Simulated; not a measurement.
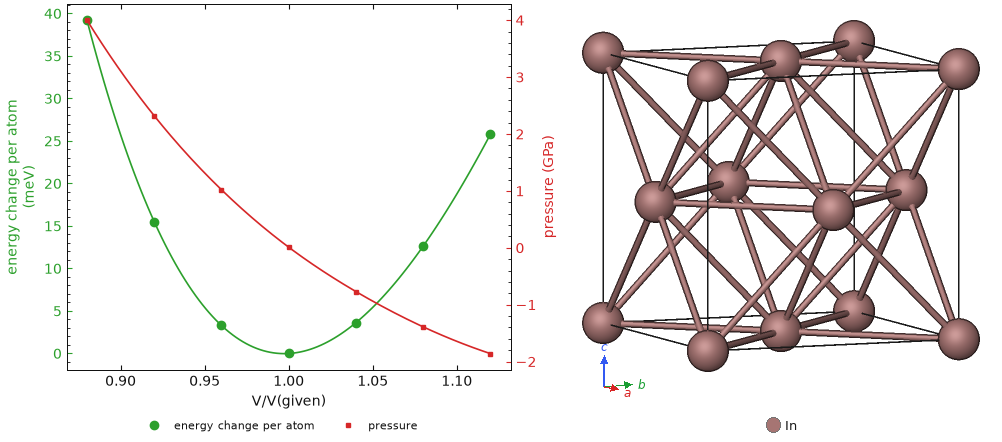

Method: plane-wave DFT, scalar-relativistic PAW made under PBE with cores redone for the functional, no dispersion; the given relaxed cell is scaled uniformly, energy at zero smearing counts from the unscaled cell, pressure at the given Fermi-Dirac smearing is positive in compression. Level: BLYP, no spin polarisation.

```csv
setting,value
wave cutoff,420 eV
smearing width,0.1 eV
k mesh,12×12×12
```

Cell as given: a = 3.529 Å, b = 3.529 Å, c = 3.529 Å, α = 60.00°, β = 60.00°, γ = 60.00°; 1 atom.

Caption: Energy change per atom and pressure against V/V(given) for In, space group Fm-3m (No. 225). The conventional cell is drawn beside the plot.

V(given) is 31.08 Å³/atom.

A third-order Birch–Murnaghan fit gives V0 = 31.00 Å³/atom, B0 = 22.5 GPa and B′ = 5.3. The energy change per atom is 39.21 meV at V/V(given) 0.88 and 25.80 meV at 1.12; the lowest computed point is at V/V(given) 1.00 (0.00 meV), in a single well. The pressure falls from 4.00 GPa at V/V(given) 0.88 to −1.86 GPa at 1.12, and changes sign near 1.00.

One of the inputs:
```
crystal:
  lattice:
    - [0.0, 2.4617336486, 2.4617336486]
    - [2.4617336486, 0.0, 2.4617336486]
    - [2.4617336486, 2.4617336486, 0.0]
  atoms:
    - { symbol: In, position: [0.0, 0.0, 0.0] }
hamiltonian:
  xc: blyp
  pseudopotentials:
    kind: paw
    paw:
      In: "pseudopotentials/In.paw"
basis:
  ecutwfc: 420
  fft_grid_basis: typed
kpoints:
  mp_grid: { grid: [12, 12, 12], shift: [0, 0, 0] }
magnetization:
  spin_polarized: false
scf:
  occupations: { method: fermi_dirac, width: 0.1 }
  lower_state_search: "off"
output:
  stress: true
  write_density: true
  write_potential: true
  elf: true
  volumetric_format: npy
```

Command:
```bash
dft run input.yaml --threads 2 --pin off --max-ram 5120MiB --backend cpu --events-out ev --progress --plain --runs-dir out
```

Timing: 7 timed runs behind this (BLYP equation of state) needed 0.44 to 0.64 s of wall time each (median 0.52 s), on 2 threads of Intel Xeon 6975P-C (Granite Rapids). The hosts were shared, and the program was a development build.
